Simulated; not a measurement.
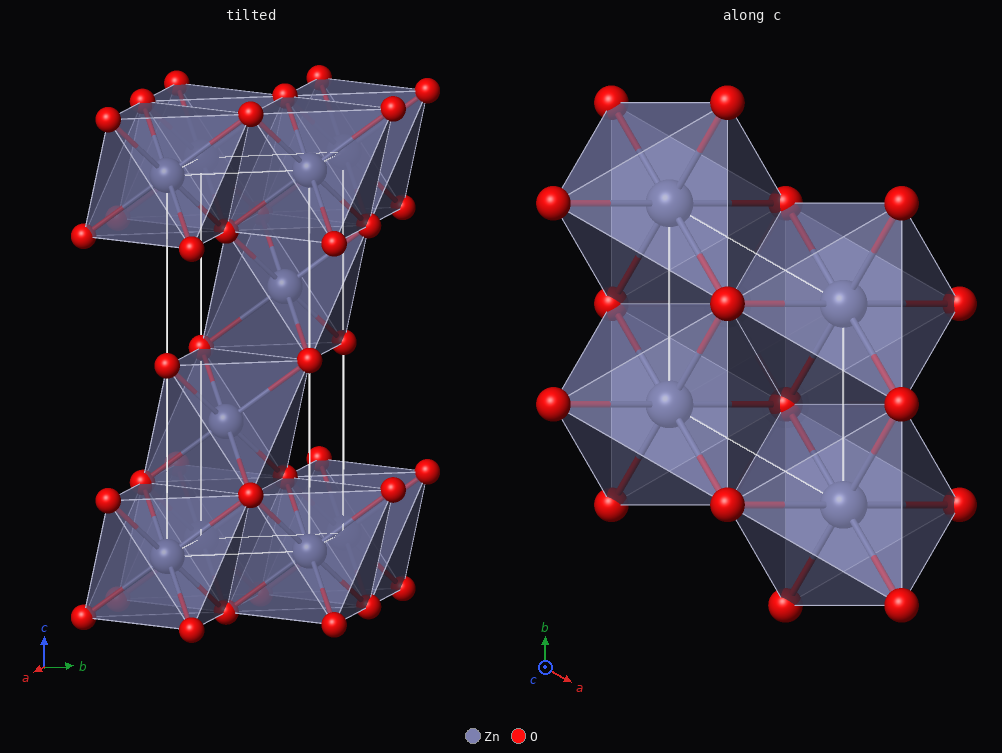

Shown here is a polyhedral view of the crystal, taken slightly off an axis and along the c axis. The wireframe shows the conventional unit cell. A few atoms beyond the faces are included.

ZnO, space group R-3m (No. 166), a = 2.929 Å, b = 2.929 Å, c = 7.568 Å, α = 90.00°, β = 90.00°, γ = 120.00°. The structure was taken from a structure type filled with these elements by a generator (whether the compound takes this form wasn't checked). The cell was then strained or its atoms displaced on purpose. A calculation with the program used it as input.

This one geometry was computed with an electronic-structure code (DFT, plane waves, PAW) at three levels of theory: PBE, r2SCAN and HSE06. It was relaxed with r2SCAN and then strained.

Which level gives the highest pressure at this volume, and what does that say about its equilibrium volume?

Answer. Highest: PBE (15.5 GPa), which points to the largest equilibrium volume. Lowest, with the smallest volume: r2SCAN (7.3 GPa). Levels within 0.5 GPa of each other can't be told apart.

How does the band gap change with the level of theory?

Answer. PBE: a gap of 1.05 eV, indirect; r2SCAN: a gap of 1.67 eV, indirect; HSE06: a gap of 2.86 eV, indirect.

Collect the results in a table.

Answer.
| level | cutoff (eV) | k-mesh of the run's cell | gap (eV) | pressure (GPa) |
| --- | --- | --- | --- | --- |
| PBE | 420 | 10×10×10 | 1.05 | 15.5 |
| r2SCAN | 500 | 10×10×10 | 1.67 | 7.3 |
| HSE06 | 420 | 8×8×8 | 2.86 | 8.2 |

Gaps are taken on the k-mesh, the band path or extra points of each run.

Wall time of the runs with 2 atoms in the input: PBE single point, 0.81 s; r2SCAN single point, 1.6 s; HSE06 single point, 29 s. They ran on 4 threads (processor not recorded). The times give a sense of scale, and aren't a controlled comparison. The program was a development build.
